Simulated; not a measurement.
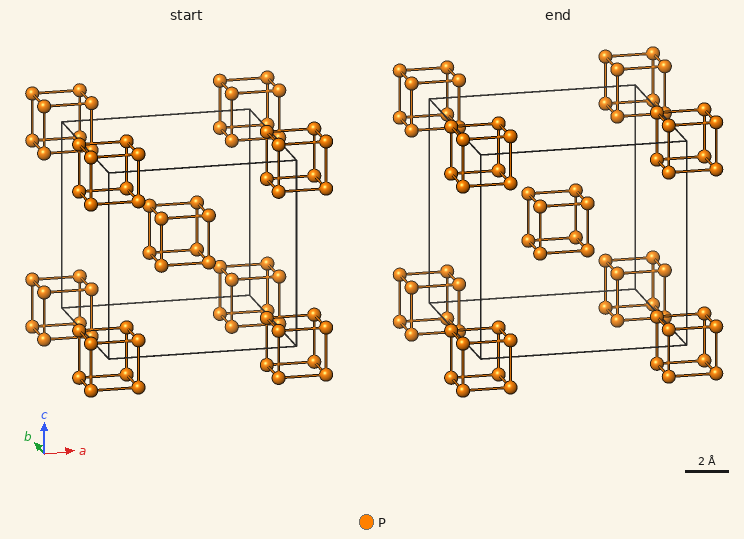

The structure of a crystal of P (a generated structure, set up in Im-3m) before (left) and after (right) a relaxation, at one scale.

Style: ball-and-stick. Shown: the conventional cell (2 times the calculation's cell), slightly off an axis. Lengths and directions refer to the drawn axes.

The calculation used DFT PBE, scalar-relativistic, plane waves, PAW. Settings: plane-wave cutoff 420 eV; k-point mesh 6 × 6 × 6; occupations gaussian; smearing width 0.02 eV; no spin polarisation; cell and atoms relaxed; force threshold 0.01 eV/Å; at most 80 steps.

Summarise the run.

Answer. The largest moves relative to the cell, 0.19 Å, are those of P atoms. The volume changes by +31.9 %, with a = b = c 9.097 → 9.976 Å (+9.7 %). The space group stays Im-3m (No. 229). Over 7 accepted moves (10 points after the start) the energy falls by 12.1 meV per atom. The largest force component goes from 0.028 to 0.00026 eV/Å. The pressure goes from 0.29 to 0.01 GPa. The line search rejected the trial step at point 3 of the run, counted from 0. The SCF was repeated twice at an unchanged geometry on a basis and grid sized afresh for the cell, which shifted the energy by 1.9 meV per atom at most.

The PBE cell relaxation behind this (8 atoms in its input) took 2.4 min on one thread of Intel Xeon Platinum 8375C (Ice Lake), with a peak memory of 0.7 GiB. Launch command: `dft run input.yaml --threads 1 --pin off --max-ram 2048MiB --backend cpu --events-out ev --progress --plain --runs-dir out`. The host was shared, so the time is rough. The program was a development build.
